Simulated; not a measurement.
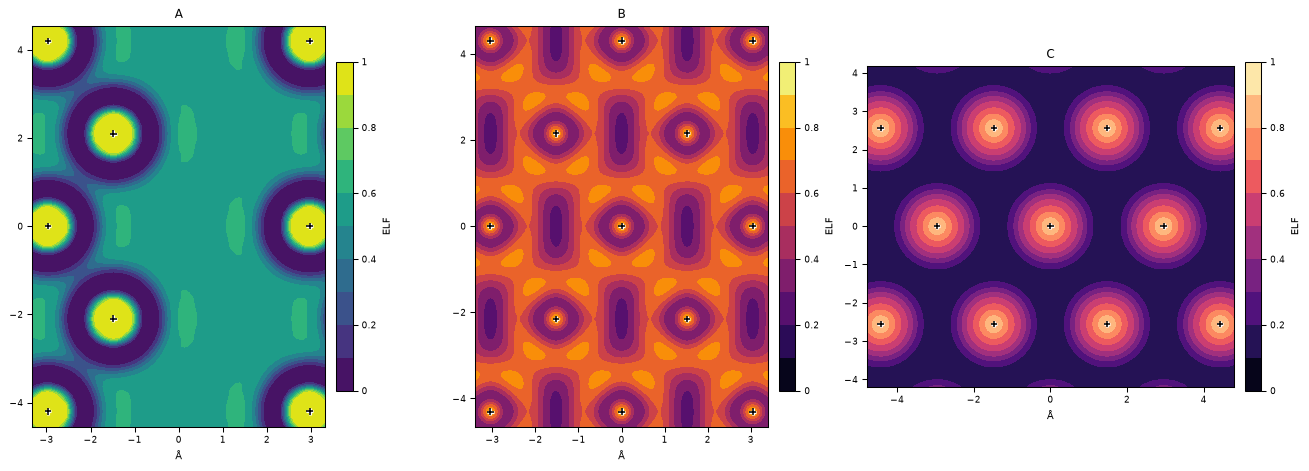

The ELF of 3 systems, each on a plane through atoms (crosses mark nuclei in the plane).

Theory: DFT, r2SCAN, plane waves (500 eV) with PAW, scalar-relativistic.

System 1: Li, the (011) plane of the conventional cell. Space group Fd-3m; set up as Li, diamond; a generated structure, not necessarily the stable one; a base cell at its own volume.

```
Li
1.0
     5.93782    0.00000    0.00000
     0.00000    5.93782    0.00000
     0.00000    0.00000    5.93782
Li
8
Direct
  0.75000 0.25000 0.25000
  0.25000 0.75000 0.25000
  0.25000 0.25000 0.75000
  0.75000 0.75000 0.75000
  0.50000 0.00000 0.00000
  0.00000 0.50000 0.00000
  0.00000 0.00000 0.50000
  0.50000 0.50000 0.50000
```

System 2: Si, the (110) plane of the conventional cell. Space group Im-3m; set up as Si, bcc; a generated structure, not necessarily the stable one; a base cell at its own volume.

```
Si
1.0
     3.04526    0.00000    0.00000
     0.00000    3.04526    0.00000
     0.00000    0.00000    3.04526
Si
2
Direct
  0.00000 0.00000 0.00000
  0.50000 0.50000 0.50000
```

System 3: Ag, the (001) plane of the conventional cell. Space group P6₃/mmc; set up as Ag, hcp; a generated structure, not necessarily the stable one; changed on purpose from its base cell (volume × 1.04); computed pressure about −4 GPa in this cell.

```
Ag
1.0
     2.95359    0.00000    0.00000
    -1.47680    2.55789    0.00000
     0.00000    0.00000    4.77660
Ag
2
Direct
  0.33333 0.66667 0.25000
  0.66667 0.33333 0.75000
```

### Match each panel to its system.

Panel A is system 1, Li: the plane holds Li. Li–Li (2.57 Å): the ELF is about 0.25 at the midpoint: no shared electron pair shows on this line. Panel B is system 2, Si: the plane holds Si. Si–Si (2.64 Å): the ELF peaks at about 0.75 between the atoms. Panel C is system 3, Ag: the plane holds Ag. Ag–Ag (2.95 Å): the ELF is about 0.15 at the midpoint: no shared electron pair shows on this line.

Time and hardware: 3 timed runs behind this (r2SCAN equation of state) took 4.8 to 16 s of wall time each, on one thread of Intel Xeon Platinum 8259CL (Skylake/Cascade Lake). Launch command: `dft run input.yaml --threads 1 --pin off --max-ram 3584MiB --backend cpu --events-out ev --progress --plain --runs-dir out`. The hosts were shared, and the program was a development build.
